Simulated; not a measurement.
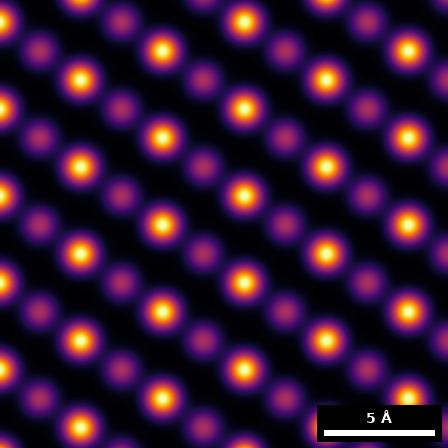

HAADF-like image of BiTe. Simulation: incoherent imaging, intensity Z^1.7 per atom, probe width 1.25 Å, thin sample.

Q: Give the net of the columns and its spacings.

A: The pattern repeats on a centred rectangular net of 4.6 × 6.5 Å.

Q: Which plane group does this projection have?

A: c2mm: perpendicular mirror lines on a centred net, with further twofold points between them.

Q: How many columns does the smallest repeating cell hold, and how many levels of brightness?

A: 2 columns in the primitive cell of 14.9 Å², with 2 levels of brightness (about 100, 45 % of the brightest, counted from the darkest point).

The crystal is BiTe (Fm-3m, No. 225) seen along [110]. Structure: the input geometry of a calculation.

Run time: the PBEsol single point behind this (2 atoms in its input) needed 1.5 s of wall time on 4 threads (processor not recorded). The program was a development build.
